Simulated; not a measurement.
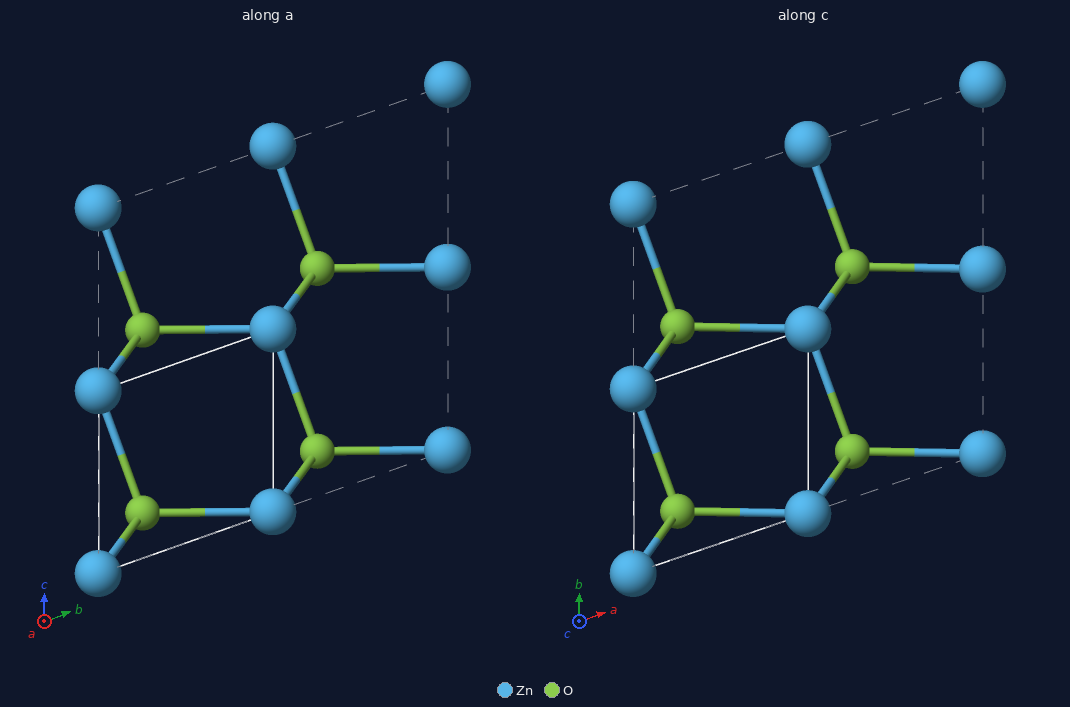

An orthographic ball-and-stick view of the structure, along the a axis and along the c axis. 2×2×2 cells are drawn; the solid outline is the simulation cell.

Input used:
```yaml
crystal:
  lattice:
    - [-0.0227639383, 2.2763938311, 2.2763938311]
    - [2.2763938311, -0.0227639383, 2.2763938311]
    - [2.2536298928, 2.2536298928, 0.0]
  atoms:
    - { symbol: Zn, position: [-0.0023684949, -0.0023684949, 0.0023684949] }
    - { symbol: O, position: [0.2523684949, 0.2523684949, 0.2476315051] }
kpoints:
  mp_grid: { grid: [6, 6, 6] }
  band_path:
    path:
      - [0.0, 0.0, 0.0]
      - [-0.5, -0.5, 0.0]
      - [-0.375, -0.375, 0.25]
      - [-0.375, 0.0, 0.375]
      - [0.0, 0.0, 0.5]
      - [-0.5, -0.25, 0.25]
    npoints: 1
hamiltonian:
  xc: hse06
scf:
  occupations: { method: fixed }
  n_extra_bands: 4
output:
  forces: true
  stress: true
  eigenvalues: true
```

Method used: DFT, HSE06, plane waves, PAW. It ran with wavefunction cutoff 420 eV, a 6×6×6 sampling of the Brillouin zone, no spin polarisation.

What is the electronic character?

A semiconductor at this level, with a gap of 2.38 eV, direct.

What pressure does the calculation give for this cell?

The computed pressure is 1.7 GPa (compressed: it would expand).

The structure was taken from a structure type filled with these elements by a generator (whether the compound takes this form wasn't checked). The cell was then strained or its atoms displaced on purpose. An electronic-structure calculation with the program was run on it.

Run time: the HSE06 single point behind this (2 atoms in its input) took 50 s of wall time on 2 threads (processor not recorded). The program was a development build.
